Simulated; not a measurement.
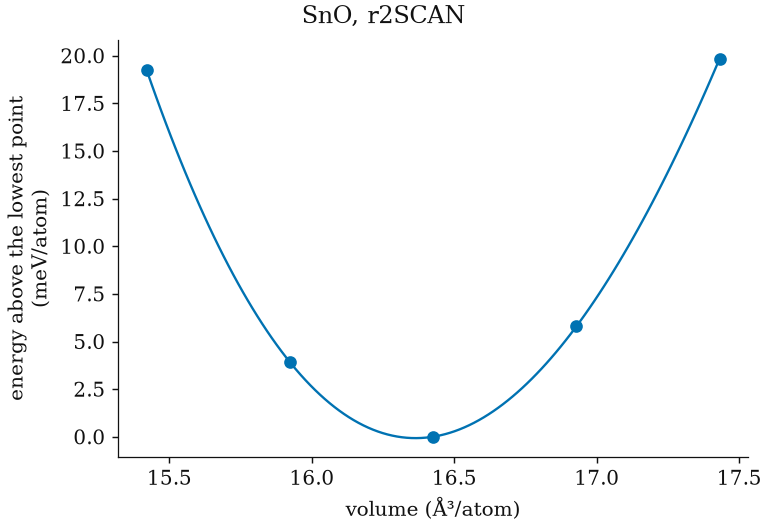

Plotted: energy above the lowest point against volume for SnO, space group Fm-3m (No. 225) (one of a set of cubic test structures, which need not be the stable phase).

How it was computed, with a development build: equation of state of a cubic crystal from periodic Kohn-Sham density functional theory without spin, third-order Birch-Murnaghan fit to the free energies; pressure corrected for the finite basis. Level: r2SCAN.

structure type rock salt; atoms in cell 2; space group number 225; lattice centring face-centred primitive; k mesh 12×12×12; occupation method Fermi–Dirac; occupation width 0.1 eV; wave cutoff 280 eV; datasets all-electron datasets; density tolerance 1e−09 eV; bands 14; density cutoff ratio 7; dirac inner shells no; nucleus point; search for lower states default.

From this curve and the settings, what does the calculation give for the pressure at the same points?

The pressure falls from 6.9 GPa at volume 15.42 Å³/atom to −5.6 GPa at 17.43 Å³/atom, and changes sign near 16.37 Å³/atom.

```
volume (Å³/atom)  pressure (GPa)
           15.42             6.9
           15.92             3.0
           16.43            -0.4
           16.93            -3.2
           17.43            -5.6
```

Note: cubic model structure, not the ambient form.
